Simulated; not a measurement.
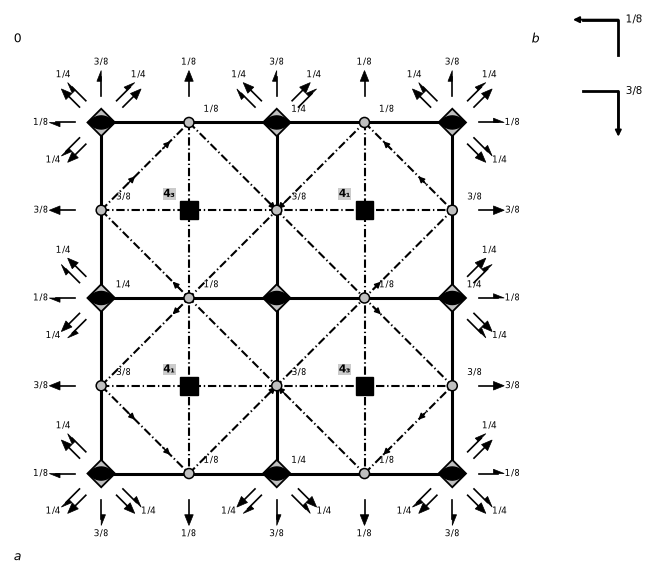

Symmetry elements of a space group, projected down c, computed from the operations of a computed or model structure of composition TiP, which need not be its known form.

Symbols follow the International Tables: origin at the upper left, the third axis towards the viewer; heavy, dashed, dotted, dash-dotted and dash-dot-dot lines are mirror, in-plane glide, out-of-plane glide, diagonal (n; with arrows d) and double (e) glide planes seen edge on; arrows at the rim are 2 (full head) and 2₁ (half head) axes in the plane; the corner sign is a plane parallel to the page; fractions are heights. Handed screw axes carry their printed symbol instead of tails.

**Identify the space group.**

I4₁/amd, No. 141, origin choice 1; body-centred tetragonal, point group 4/mmm, 32 general positions a cell.

**List the elements shown.**

−4 axes along c at (0, 0; inversion point at height 0), (0, 1/2; inversion point at height 1/4), (1/2, 0; inversion point at height 1/4), (1/2, 1/2; inversion point at height 0); 4₃ axes along c at (1/4, 1/4), (3/4, 3/4); 4₁ axes along c at (1/4, 3/4), (3/4, 1/4); inversion centres at (0, 1/4; c height 1/8), (0, 3/4; c height 1/8), (1/4, 0; c height 3/8), (1/4, 1/2; c height 3/8), (1/2, 1/4; c height 1/8), (1/2, 3/4; c height 1/8), (3/4, 0; c height 3/8), (3/4, 1/2; c height 3/8); d glide planes holding c and [1 1 0] or [−1 1 0]; mirror planes normal to a, at x = 0, 1/2; n glide planes normal to a, at x = 1/4, 3/4; mirror planes normal to b, at y = 0, 1/2; n glide planes normal to b, at y = 1/4, 3/4; a b glide plane normal to c at height 1/8; an a glide plane normal to c at height 3/8; 2 axes along [1 1 0] at heights 0, 1/4; 2 axes along [−1 1 0] at heights 0, 1/4; 2 axes along a at height 1/8; 2 axes along b at height 3/8; 2₁ axes along [1 1 0] at heights 0, 1/4; 2₁ axes along [−1 1 0] at heights 0, 1/4; 2₁ axes along a at height 3/8; 2₁ axes along b at height 1/8. Heights repeat every half period; positions are (a, b) fractions, modulo 1.

Time and hardware: the run behind this (4 atoms in its input) took 33 s (wall time) on 2 threads (processor not recorded). Command: `dft run input.yaml --threads 2 --pin off --max-ram 2560MiB --backend cpu --events-out ev --progress --plain --runs-dir out`. The program was a development build.
